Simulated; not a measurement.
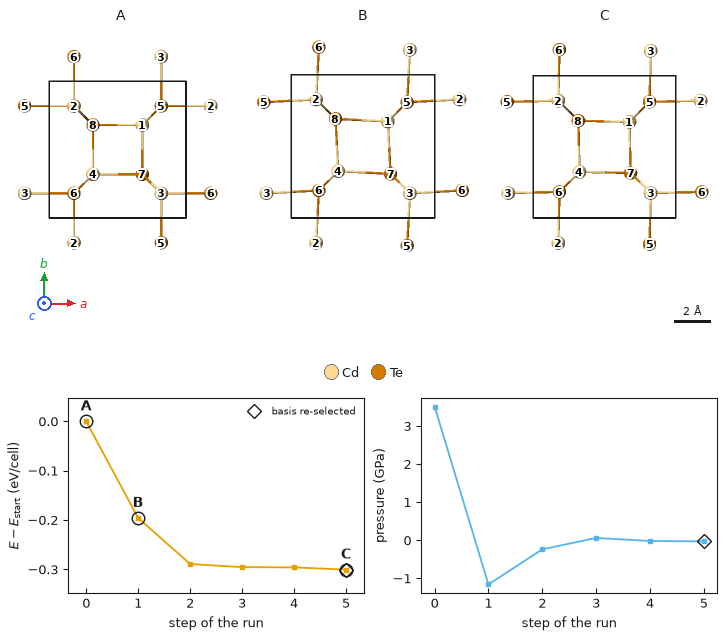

Frames of a relaxation of solid CdTe (a generated structure, set up in P4_2/mnm), marked on the history of the run. The picture is a ball-and-stick view of the cell of the calculation, seen along the c axis.

Theory: DFT PBE, scalar-relativistic, plane waves, PAW. Settings: plane-wave cutoff 420 eV; k-point mesh 4 × 4 × 6; occupations gaussian; smearing width 0.02 eV; no spin polarisation; cell and atoms relaxed; force threshold 0.01 eV/Å; at most 80 steps.

Describe the path.

Answer. The largest moves relative to the cell, 0.054 Å, are those of Cd1, Cd2, Cd3 and Cd4. Cd1 goes along [−1 −1 0]. By element the largest moves are Cd 0.054 Å, Te 0.033 Å. The drawn cell changes as follows: a = b 7.756 → 8.075 Å (+4.1 %), c 4.655 → 4.693 Å (+0.8 %); the volume changes by +9.3 %. Among the contacts that change: Cd1–Te7 2.800 → 2.900 Å, Cd1–Te5 2.783 → 2.845 Å. Bond angles that change, for instance: Te5–Cd3–Te6 90.0° → 92.4°, Cd2–Te6–Cd3 90.0° → 87.6°, Te7–Cd3–Te7 113.5° → 111.1°. The space group stays P4_2/mnm (No. 136). Over 4 accepted moves (5 points after the start) the energy falls by 0.300 eV per cell of the calculation. The largest force component goes from 0.29 to 0.0045 eV/Å. Pressure: 3.51 GPa at the start and −0.03 GPa at the end. At 1 point the geometry stayed and the basis and grid were re-selected for the new cell (energy shift of 4.5 meV per cell of the calculation at most each time). The run took 7.4 min on 1 thread of Intel(R) Xeon(R) Processor @ 2.50GHz (Skylake/Cascade Lake), on a shared host, peak memory 0.81 GiB. Energy changes below include the shifts from bases selected anew. From step 0 to 1: Te atoms move most (0.13 Å), volume +13.0 %, energy −0.196 eV per cell of the calculation. From step 1 to 5: Te atoms move most (0.10 Å), volume −3.3 %, energy −0.105 eV per cell of the calculation.
